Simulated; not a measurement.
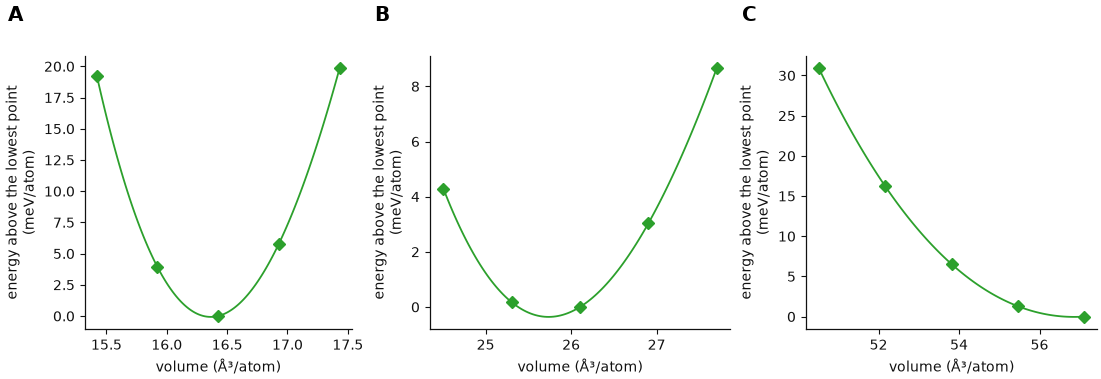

Each panel shows the energy above the lowest point against volume for one of these solids: CsO, Fm-3m (No. 225); SnO, Fm-3m (No. 225); Sr, Fm-3m (No. 225).

Method: equation of state of a cubic crystal from periodic Kohn-Sham density functional theory without spin, third-order Birch-Murnaghan fit to the free energies; pressure of the converged LAPW basis (development build). Level: r2SCAN.

**Which panel belongs to which solid?**

A is SnO (energy above the lowest point from 0.0 meV/atom to 19.8 meV/atom, V0 16.36 Å³/atom, B0 102 GPa); B is CsO (energy above the lowest point from 0.00 meV/atom to 8.65 meV/atom, V0 25.74 Å³/atom, B0 22.7 GPa); C is Sr (energy above the lowest point from 0.0 meV/atom to 30.9 meV/atom, V0 56.86 Å³/atom, B0 12 GPa).

For CsO, limits of the calculation: cubic model structure, not the ambient form; no spin polarisation, a magnetic state may lie lower.

For SnO, limits of the calculation: cubic model structure, not the ambient form.
